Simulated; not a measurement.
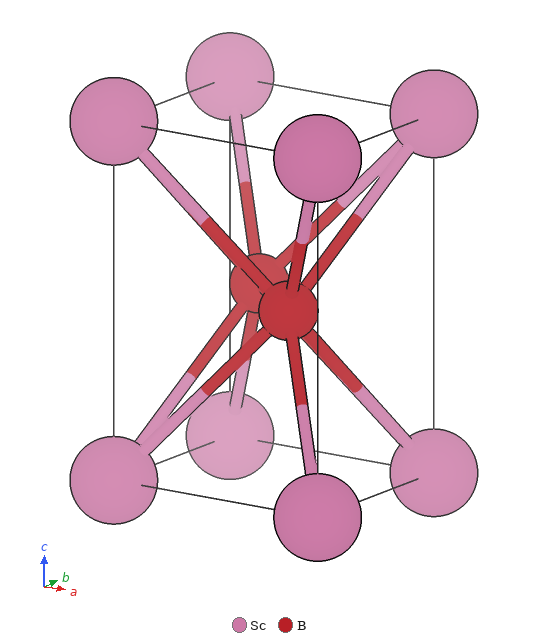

An orthographic ball-and-stick view of the structure, slightly off an axis. The lines enclose the conventional unit cell; boundary atoms appear with their images.

ScB$_{2}$, AlB₂ type, space group P6/mmm (No. 191), a = 3.144 Å, b = 3.144 Å, c = 3.520 Å, α = 90.00°, β = 90.00°, γ = 120.00°. Starting structure: a structure type known for this compound. Earlier steps of the study, as a rule a relaxation of our own, may have changed the cell and positions, so they can lie some per cent off the listed ones. It went into a calculation with the program.

This one geometry was computed with an electronic-structure code (DFT, plane waves, PAW) at five levels of theory: r2SCAN, PBE with spin-orbit coupling, PBEsol, PBE and LDA.

Question: Which level gives the highest pressure at this volume, and what does that say about its equilibrium volume?

Answer: Highest: r2SCAN (0.1 GPa), PBE with spin-orbit coupling (0.0 GPa) and PBE (0.0 GPa), which points to the largest equilibrium volume. Lowest, with the smallest volume: LDA (-9.1 GPa). Levels within 0.5 GPa of each other can't be told apart.

Question: How does the band gap change with the level of theory?

Answer: All levels give a metal.

Question: Collect the results in a table.

Answer:
| level | cutoff (eV) | k-mesh of the run's cell | gap (eV) | pressure (GPa) |
| --- | --- | --- | --- | --- |
| r2SCAN | 500 | 12×12×10 | metal | 0.1 |
| PBE with spin-orbit coupling | 420 | 12×12×10 | metal | 0.0 |
| PBEsol | 420 | 12×12×10 | metal | -4.1 |
| PBE | 420 | 12×12×10 | metal | 0.0 |
| LDA | 420 | 12×12×10 | metal | -9.1 |

Gaps are taken on the k-mesh, the band path or extra points of each run.

Wall times with 3 atoms in the input: LDA single point, 1.8 s; PBEsol single point, 1.8 s; r2SCAN single point, 4.2 s; PBE single point with spin-orbit coupling, 12 s; PBE single point, 14 s. They ran on 2 threads of Arm Neoverse V1. Launch command: `dft run input.yaml --threads 2 --pin off --max-ram 2662MiB --backend cpu --events-out ev --progress --plain --runs-dir out`. Each time covers all that its run computed. The hosts were shared with other jobs. The program was a development build.
